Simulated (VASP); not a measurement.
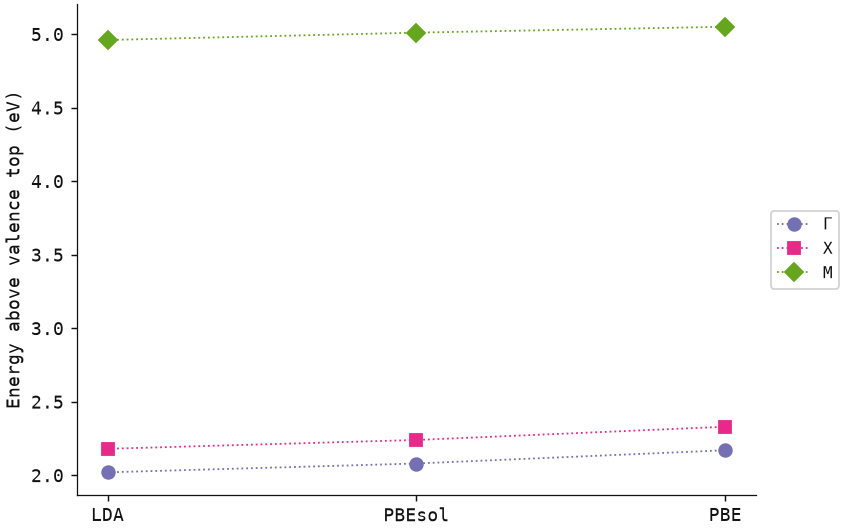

Lowest conduction level at each named k point, counted from the valence-band top at R, by several methods on one cell of cubic perovskite-type KTaO3, space group Pm-3m, 5 atoms in the cell, relaxed with r2SCAN; cubic a = 3.990 Å. All runs are without spin-orbit coupling and carry no moments. The cell is at 6 GPa in PBE.

| method | program | Γ (eV) | X (eV) | M (eV) |
| --- | --- | --- | --- | --- |
| LDA | VASP | 2.02 | 2.18 | 4.96 |
| PBEsol | VASP | 2.08 | 2.24 | 5.01 |
| PBE | VASP | 2.17 | 2.33 | 5.05 |

Q: What does r2SCAN give? It was run as: r2SCAN, VASP PAW recommended PBE set, 6×6×6 k mesh, 520 eV cutoff, Gaussian smearing of 0.01 eV (VASP).

A: A meta-GGA of this kind opens the gap over the LDA and GGA values shown, the highest of which is 2.17 eV (PBE) at Γ. r2SCAN gives 2.59 eV at Γ, 2.75 eV at X and 5.46 eV at M, which is +0.42 eV from PBE at Γ.

Q: Does r2SCAN shift these levels rigidly from PBE?

A: The shifts are +0.42 eV at Γ, +0.42 eV at X and +0.41 eV at M, and at points that aren't plotted +0.45 eV (R): over the named points that both runs hold, a spread of 0.04 eV on a mean of 0.43 eV, so one shift describes them well.

Q: How do the methods rank at Γ?

A: From low to high: LDA 2.02, PBEsol 2.08, PBE 2.17, r2SCAN 2.59 eV. Too close to rank are LDA against PBEsol (different potentials).

Settings. LDA: VASP PAW recommended LDA set, 6×6×6 k mesh, 520 eV cutoff, Gaussian smearing of 0.01 eV (VASP). PBEsol: VASP PAW recommended PBE set, 6×6×6 k mesh, 520 eV cutoff, Gaussian smearing of 0.01 eV (VASP). PBE: VASP PAW recommended PBE set, 6×6×6 k mesh, 520 eV cutoff, Fermi-Dirac smearing of 0.02 eV (VASP).

Spin-orbit coupling is left out, which matters for Ta. LDA, GGA and most meta-GGA functionals understate gaps. The cell was built by a generator and needn't be a form met in nature. PBEsol and r2SCAN: the PAW data sets were made with another functional.

Wall times with 5 atoms in the input: LDA single point, 15 s; PBE single point, 16 s; PBEsol single point, 17 s; r2SCAN single point, 62 s. They ran on one MPI rank of Intel Xeon 6975P-C. Launch command: `mpirun -np 1 vasp_std`. Each time covers all that its run computed. The hosts were shared with other jobs, which can slow a run.
